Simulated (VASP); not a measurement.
Run report: PbSe, geometry relaxation

The run: geometry relaxation of PbSe (Fm-3m, 2 atoms in the cell). Method and program: DFT, plane waves, PAW, settings varied from a PBE run (VASP 6.6.1).

The structure was built on a prototype by a generator.

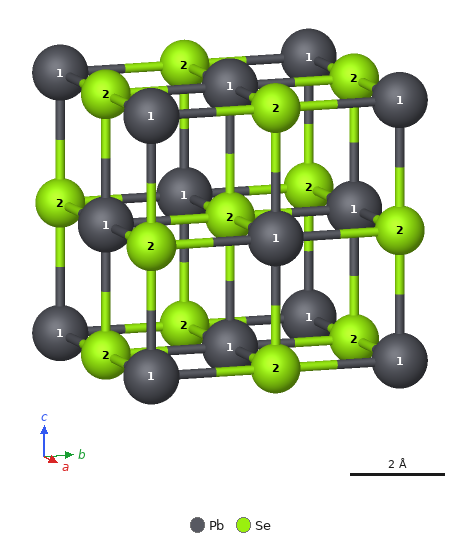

Fig. 1: The input geometry (ball-and-stick view of the cell 4 times as large as that of the calculation, set on its symmetry axes, seen slightly off an axis; atoms are numbered from 1 in the order of the input). Near neighbours in the crystal (not all of them lie inside the picture): Pb has 6 Se at 2.83 Å; Se has 6 Pb at 2.83 Å.

INCAR:
```
ENCUT = 600.000000
SIGMA = 0.020000
EDIFF = 1.00e-07
EDIFFG = -5.00e-03
GGA = PE
PREC = Accurate
IBRION = 2
ISIF = 3
ISMEAR = -1
NBANDS = 17
NSW = 40
LASPH = .TRUE.
LCHARG = .FALSE.
LWAVE = .FALSE.
LREAL = .FALSE.
ALGO = Fast
NELECT = 19.5
NELM = 92
```

KPOINTS:
```
KPOINTS created by Atomic Simulation Environment
0
Gamma
8 8 8
0 0 0
```

POSCAR:
```
Pb Se
 1.0000000000000000
     0.0000000000000000    2.8250139999999999    2.8250139999999999
     2.8250139999999999    0.0000000000000000    2.8250139999999999
     2.8250139999999999    2.8250139999999999    0.0000000000000000
 Pb  Se
   1   1
Cartesian
  0.0000000000000000  0.0000000000000000  0.0000000000000000
  2.8250139999999999  2.8250139999999999  2.8250139999999999
```

Command:
```bash
mpirun -np 1 vasp_std
```

OSZICAR:
```
N       E                     dE             d eps       ncg     rms          rms(c)
DAV:   1     0.156133142371E+03    0.15613E+03   -0.97013E+03   986   0.131E+03
DAV:   2    -0.131406846183E+00   -0.15626E+03   -0.15016E+03  1014   0.333E+02
DAV:   3    -0.108483227413E+02   -0.10717E+02   -0.10556E+02  1301   0.914E+01
DAV:   4    -0.110790711624E+02   -0.23075E+00   -0.23052E+00  1187   0.137E+01
DAV:   5    -0.110866060760E+02   -0.75349E-02   -0.75345E-02  1473   0.249E+00    0.352E+00
RMM:   6    -0.110678132891E+02    0.18793E-01   -0.11538E-01  1011   0.308E+00    0.208E+00
RMM:   7    -0.110650694687E+02    0.27438E-02   -0.74058E-02  1003   0.153E+00    0.799E-01
RMM:   8    -0.110649630151E+02    0.10645E-03   -0.48764E-03  1005   0.960E-01    0.235E-01
RMM:   9    -0.110653395074E+02   -0.37649E-03   -0.16665E-03  1039   0.381E-01    0.581E-02
RMM:  10    -0.110654046133E+02   -0.65106E-04   -0.49334E-04  1071   0.233E-01    0.213E-02
RMM:  11    -0.110654035469E+02    0.10663E-05   -0.13893E-04  1047   0.137E-01    0.131E-02
RMM:  12    -0.110654053304E+02   -0.17834E-05   -0.45708E-05  1220   0.624E-02    0.853E-03
RMM:  13    -0.110654057878E+02   -0.45749E-06   -0.61170E-06  1156   0.222E-02    0.294E-03
RMM:  14    -0.110654056127E+02    0.17514E-06   -0.23131E-06  1043   0.165E-02    0.115E-03
RMM:  15    -0.110654056113E+02    0.14418E-08   -0.68464E-07   950   0.822E-03
   1 F= -.11065406E+02 E0= -.11064305E+02  d E =-.110654E+02
       N       E                     dE             d eps       ncg     rms          rms(c)
DAV:   1    -0.112520715198E+02   -0.18667E+00   -0.52987E+00  1282   0.394E+01    0.239E+00
RMM:   2    -0.110908337951E+02    0.16124E+00   -0.25300E-01  1031   0.768E+00    0.924E-01
RMM:   3    -0.110634957576E+02    0.27338E-01   -0.12095E-01  1010   0.444E+00    0.116E-01
RMM:   4    -0.110659984242E+02   -0.25027E-02   -0.23687E-02  1121   0.136E+00    0.146E-01
RMM:   5    -0.110663096171E+02   -0.31119E-03   -0.26431E-03  1102   0.536E-01    0.998E-02
RMM:   6    -0.110664036830E+02   -0.94066E-04   -0.84671E-04  1131   0.328E-01    0.306E-02
RMM:   7    -0.110663952560E+02    0.84270E-05   -0.21835E-04  1036   0.207E-01    0.904E-03
RMM:   8    -0.110664034586E+02   -0.82026E-05   -0.95798E-05  1284   0.908E-02    0.714E-03
RMM:   9    -0.110664022347E+02    0.12239E-05   -0.40759E-06  1057   0.242E-02    0.346E-03
RMM:  10    -0.110664023079E+02   -0.73204E-07   -0.19347E-06  1180   0.126E-02    0.122E-03
RMM:  11    -0.110664023150E+02   -0.70186E-08   -0.20136E-07   757   0.444E-03
   2 F= -.11066402E+02 E0= -.11065305E+02  d E =-.996704E-03
       N       E                     dE             d eps       ncg     rms          rms(c)
DAV:   1    -0.111080053055E+02   -0.41603E-01   -0.11608E+00  1233   0.195E+01    0.108E+00
RMM:   2    -0.110747035544E+02    0.33302E-01   -0.54282E-02  1026   0.356E+00    0.423E-01
RMM:   3    -0.110688145800E+02    0.58890E-02   -0.26163E-02  1002   0.212E+00    0.519E-02
RMM:   4    -0.110693249854E+02   -0.51041E-03   -0.50050E-03  1126   0.654E-01    0.644E-02
RMM:   5    -0.110693785122E+02   -0.53527E-04   -0.56006E-04  1112   0.252E-01    0.431E-02
RMM:   6    -0.110693875825E+02   -0.90703E-05   -0.16624E-04  1122   0.140E-01    0.134E-02
RMM:   7    -0.110693828072E+02    0.47754E-05   -0.38441E-05  1016   0.930E-02    0.362E-03
RMM:   8    -0.110693848200E+02   -0.20129E-05   -0.18420E-05  1275   0.409E-02    0.289E-03
RMM:   9    -0.110693850892E+02   -0.26920E-06   -0.95343E-07  1021   0.117E-02    0.126E-03
RMM:  10    -0.110693851623E+02   -0.73079E-07   -0.35980E-07   815   0.626E-03
   3 F= -.11069385E+02 E0= -.11068291E+02  d E =-.397955E-02
```

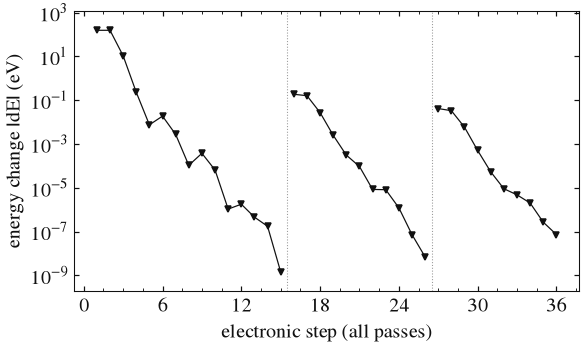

Fig. 2: Convergence of the self-consistent field: energy change |dE| against the electronic step. Each stretch between dotted lines is the SCF of one geometry step of a relaxation. The 3 ionic steps take 10 to 15 electronic steps each. The density is held fixed in the first few steps, and dE rises again when its update begins.

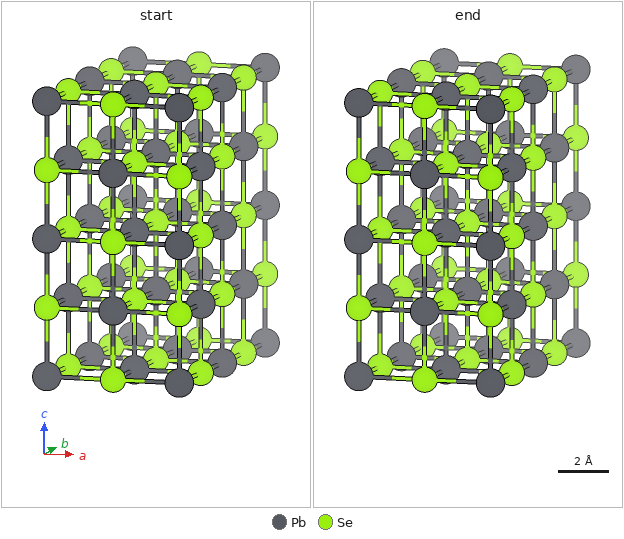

Fig. 3: Before (left) and after (right) the relaxation, at one scale (ball-and-stick view of the cell 4 times as large as that of the calculation, set on its symmetry axes, repeated 1 × 2 × 2, seen slightly off an axis). No atom moves by more than 0.005 Å relative to the cell. Cell: a = b = c 5.650 → 5.617 Å (−0.6 %). Volume −1.7 %. Distances before and after: Pb1–Se2 2.825 → 2.808 Å. The space group stays Fm-3m (No. 225). (Atoms are counted from 1 in the order of the input.)

Parts of OUTCAR:
```
k-points           NKPTS =     29   k-points in BZ     NKDIM =     29   number of bands    NBANDS=     17

   NELECT =      19.5000    total number of electrons

   dimension x,y,z NGX =    32 NGY =   32 NGZ =   32
   dimension x,y,z NGXF=    64 NGYF=   64 NGZF=   64

  energy-cutoff  :      600.00
  volume of cell :       44.30
      direct lattice vectors                 reciprocal lattice vectors
     0.000000000  2.808489382  2.808489382    -0.178031650  0.178031650  0.178031650
     2.808489382  0.000000000  2.808489382     0.178031650 -0.178031650  0.178031650
     2.808489382  2.808489382 -0.000000000     0.178031650  0.178031650 -0.178031650

 k-points in reciprocal lattice and weights: KPOINTS created by Atomic Simulation Env
   0.00000000  0.00000000  0.00000000       0.002
   0.12500000  0.00000000  0.00000000       0.016
   0.25000000  0.00000000  0.00000000       0.016
   0.37500000  0.00000000  0.00000000       0.016
   0.50000000  0.00000000  0.00000000       0.008
   0.12500000  0.12500000  0.00000000       0.012
   0.25000000  0.12500000  0.00000000       0.047
   0.37500000  0.12500000  0.00000000       0.047
   0.50000000  0.12500000  0.00000000       0.047
  -0.37500000  0.12500000  0.00000000       0.047
  -0.25000000  0.12500000  0.00000000       0.047
  -0.12500000  0.12500000  0.00000000       0.023
   0.25000000  0.25000000  0.00000000       0.012
   0.37500000  0.25000000  0.00000000       0.047
   0.50000000  0.25000000  0.00000000       0.047
  -0.37500000  0.25000000  0.00000000       0.047
  -0.25000000  0.25000000  0.00000000       0.023
   0.37500000  0.37500000  0.00000000       0.012
   0.50000000  0.37500000  0.00000000       0.047
  -0.37500000  0.37500000  0.00000000       0.023
   0.50000000  0.50000000  0.00000000       0.006
   0.37500000  0.25000000  0.12500000       0.047
   0.50000000  0.25000000  0.12500000       0.094
  -0.37500000  0.25000000  0.12500000       0.047
   0.50000000  0.37500000  0.12500000       0.047
  -0.37500000  0.37500000  0.12500000       0.094
  -0.25000000  0.37500000  0.12500000       0.047
  -0.37500000  0.50000000  0.12500000       0.023
  -0.25000000  0.50000000  0.25000000       0.012

 E-fermi :   7.4324

 k-point     1 :       0.0000    0.0000    0.0000
  band No.  band energies     occupation
      1      -8.8402      2.00000
      2      -8.8402      2.00000
      3      -8.8177      2.00000
      4      -8.8177      2.00000
      5      -8.8177      2.00000
      6      -7.4913      2.00000
      7       2.9466      2.00000
      8       5.4749      2.00000
      9       5.4749      2.00000
     10       5.4749      2.00000
     11      14.0880      0.00000
     12      14.0880      0.00000
     13      14.0880      0.00000
     14      14.7552      0.00000
     15      14.7552      0.00000
     16      14.7552      0.00000
     17      16.2057      0.00000

 k-point     2 :       0.1250    0.0000    0.0000
  band No.  band energies     occupation
      1      -8.8497      2.00000
      2      -8.8497      2.00000
      3      -8.8178      2.00000
      4      -8.8072      2.00000
      5      -8.8072      2.00000
      6      -7.3167      2.00000
      7       1.9350      2.00000
      8       5.5460      2.00000
      9       5.5460      2.00000
     10       6.3081      2.00000
     11      12.5356      0.00000
     12      12.9903      0.00000
     13      12.9903      0.00000
     14      14.7509      0.00000
     15      15.2178      0.00000
     16      15.2178      0.00000
     17      17.8417      0.00000

 k-point     3 :       0.2500    0.0000    0.0000
  band No.  band energies     occupation
      1      -8.8765      2.00000
      2      -8.8765      2.00000
      3      -8.8200      2.00000
      4      -8.7780      2.00000
      5      -8.7780      2.00000
      6      -6.8216      2.00000
      7       0.2705      2.00000
      8       5.7485      2.00000
      9       5.7485      2.00000
     10       7.4140      1.42823
     11      10.8276      0.00000
     12      11.4455      0.00000
     13      11.4455      0.00000
     14      15.0393      0.00000
     15      16.1815      0.00000
     16      16.1815      0.00000
     17      20.6294      0.00000

 k-point     4 :       0.3750    0.0000    0.0000
  band No.  band energies     occupation
      1      -8.9038      2.00000
      2      -8.9038      2.00000
      3      -8.8238      2.00000
      4      -8.7479      2.00000
      5      -8.7479      2.00000
      6      -6.1492      2.00000
      7      -1.2043      2.00000
      8       6.0174      2.00000
      9       6.0174      2.00000
     10       8.1112      0.00000
     11       9.6519      0.00000
     12      10.2698      0.00000
     13      10.2698      0.00000
     14      16.3217      0.00000
     15      17.5948      0.00000
     16      17.5948      0.00000
     17      21.6029      0.00000

 k-point     5 :       0.5000    0.0000    0.0000
  band No.  band energies     occupation
      1      -8.9151      2.00000
      2      -8.9151      2.00000
      3      -8.8257      2.00000
      4      -8.7352      2.00000
      5      -8.7352      2.00000
      6      -5.7620      2.00000
      7      -1.8721      2.00000
      8       6.1618      2.00000
      9       6.1618      2.00000
     10       8.4128      0.00000
     11       9.1495      0.00000
     12       9.8110      0.00000
     13       9.8110      0.00000
     14      17.7869      0.00000
     15      18.6935      0.00000
     16      18.6935      0.00000
     17      19.7448      0.00000

 [... the levels of 23 k-points are left out ...]

 k-point    29 :      -0.2500    0.5000    0.2500
  band No.  band energies     occupation
      1      -9.1911      2.00000
      2      -8.8529      2.00000
      3      -8.7905      2.00000
      4      -8.7905      2.00000
      5      -8.7013      2.00000
      6      -4.7658      2.00000
      7      -0.5076      2.00000
      8       2.3649      2.00000
      9       2.3649      2.00000
     10       7.4594      0.41151
     11      10.4648      0.00000
     12      13.5973      0.00000
     13      13.5973      0.00000
     14      17.3498      0.00000
     15      17.3498      0.00000
     16      21.5491      0.00000
     17      21.6444      0.00000

  Total       -0.0005662     -0.0005662     -0.0005662      0.0000000      0.0000000      0.0000000
  in kB       -0.0204750     -0.0204750     -0.0204750      0.0000000      0.0000000      0.0000000
  external PRESSURE =      -0.0204750 kB  Pullay stress =       0.0000000 kB

 POSITION                                       TOTAL-FORCE (eV/Angst)
 -----------------------------------------------------------------------------------
      0.00000      0.00000     -0.00000        -0.000000      0.000000     -0.000000
      2.80849      2.80849      2.80849         0.000000     -0.000000      0.000000
 -----------------------------------------------------------------------------------
    total drift:                                0.000000     -0.000000     -0.000000

  FREE ENERGIE OF THE ION-ELECTRON SYSTEM (eV)
  ---------------------------------------------------
  free  energy   TOTEN  =       -11.0693851623 eV

  energy  without entropy=      -11.0671970090  energy(sigma->0) =      -11.06829109
```

CONTCAR:
```
Pb Se
   1.00000000000000
     0.0000000000000000    2.8084893815412229    2.8084893815412229
     2.8084893815412229    0.0000000000000000    2.8084893815412229
     2.8084893815412229    2.8084893815412229   -0.0000000000000000
  Pb              Se
     1     1
Direct
     0.0000000000000000    0.0000000000000000    0.0000000000000000
     0.5000000000000000    0.5000000000000000    0.5000000000000000

  0.00000000E+00  0.00000000E+00  0.00000000E+00
  0.00000000E+00  0.00000000E+00  0.00000000E+00
```

Key numbers:

- outcome: converged
- space group (tolerance 0.01 Å): Fm-3m (225)
- electrons treated: 19.500
- free energy: −11.0694 eV
- Fermi energy: 7.432 eV
- pressure: 0.00 GPa
- final volume: 44.30 Å³
- largest force (length of the vector) at the end: under 0.001 eV/Å
- final cell: a = 3.972 Å, b = 3.972 Å, c = 3.972 Å, α = 60.00°, β = 60.00°, γ = 60.00°
- hardware: 1 CPU thread, shared host
- wall time: 26 s
- peak memory: 0.2 GiB

Settings noted for this run: ALGO = Fast; NELECT changed by -0.5 from the neutral count; NELM = 92. These settings are looser than, or depart from, a standard set-up, so the numbers are not reference values for this system. Spin–orbit coupling is left out, which matters for Pb.

Hardware used: one MPI rank of Intel Xeon 6975P-C. The machine was shared with other jobs.
